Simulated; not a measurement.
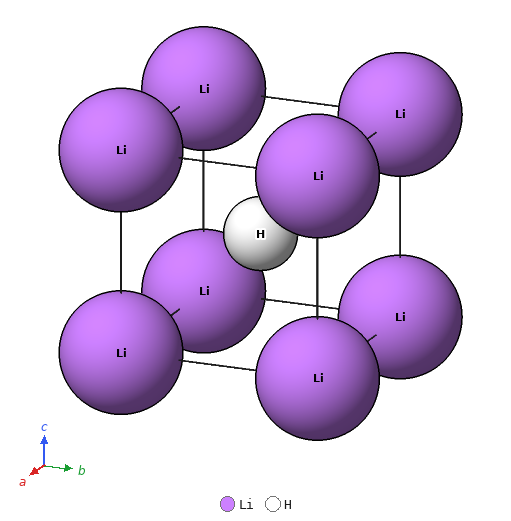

Spheres-only drawing of the structure, looking from a general direction. Lines trace the edges of the simulation cell.

Input deck:
```yaml
crystal:
  lattice:
    - [2.5016587118, 0.0, 0.0]
    - [0.0, 2.5016587118, 0.0]
    - [0.0, 0.0, 2.5016587118]
  atoms:
    - { symbol: Li, position: [0.0, 0.0, 0.0] }
    - { symbol: H, position: [0.5, 0.5, 0.5] }
  host: atoms
kpoints:
  mp_grid: { grid: [8, 8, 8] }
  band_path:
    path: [[0.0, 0.0, 0.0], [0.0, 0.5, 0.0], [0.5, 0.5, 0.0], [0.5, 0.5, 0.5]]
    npoints: 1
hamiltonian:
  xc:
    exchange: pbe
    correlation: pbe
    exx: { coeff: inverse_dielectric }
scf:
  occupations: { method: fixed }
  n_extra_bands: 4
output:
  forces: true
  stress: true
  eigenvalues: true
```

Setup: DFT, dielectric-dependent PBE0 (fraction 1/eps_inf of PBE), plane waves, PAW; a 420 eV plane-wave basis, an 8×8×8 grid in reciprocal space, no spin polarisation.

> Metal or not?

A semiconductor at this level, with a gap of 1.95 eV, indirect; the smallest direct gap is 5.75 eV.

> Which way would the volume go on relaxing?

The computed pressure is -0.2 GPa (stretched: it would shrink).

The model was built from a structure type filled with these elements by a generator (whether the compound takes this form wasn't checked). Earlier steps of the study may have refined or changed the cell and positions. The program was used for an electronic-structure calculation on it.

The run behind this (2 atoms in its input) took 13 s (wall time) on 2 threads (processor not recorded). The program was a development build.
